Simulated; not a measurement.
Mo (Pm-3m, No. 221): a calculation's starting geometry; the starting structure was generated, so it need not be a known form of this composition.

```cif
data_structure
_symmetry_space_group_name_H-M 'Pm-3m'
_symmetry_Int_Tables_number 221
_cell_length_a 2.6176
_cell_length_b 2.6176
_cell_length_c 2.6176
_cell_angle_alpha 90.000
_cell_angle_beta 90.000
_cell_angle_gamma 90.000
_cell_volume 17.94
loop_
_atom_site_label
_atom_site_type_symbol
_atom_site_symmetry_multiplicity
_atom_site_Wyckoff_symbol
_atom_site_fract_x
_atom_site_fract_y
_atom_site_fract_z
_atom_site_occupancy
Mo1 Mo 1 a 0.00000 0.00000 0.00000 1
```

What will a dark-field STEM-like image along [221] show? Simulated incoherent Z contrast: every atom adds Z^1.6 spread by a probe of 0.57 Å full width; channelling and multiple scattering are left out. The probe carries 25 % of its weight in a tail 2.5 times as wide. Shot noise and the speckle of an amorphous layer were added.

Answer. The columns repeat on a centred rectangular net of 1.23 × 3.70 Å (plane group c2mm). All columns are alike (Mo). The shortest distance between visible columns is 1.23 Å in projection. Along the beam the structure repeats every 7.85 Å (by the cell; the image doesn't show it).

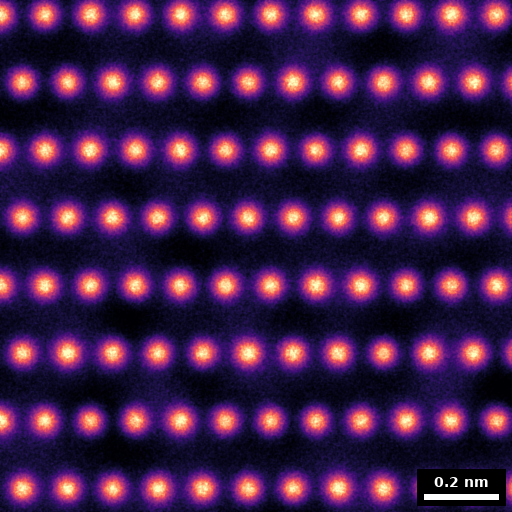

The simulated image.

The run behind this took 2.1 s (wall time) on 2 threads (processor not recorded). The program was a development build.
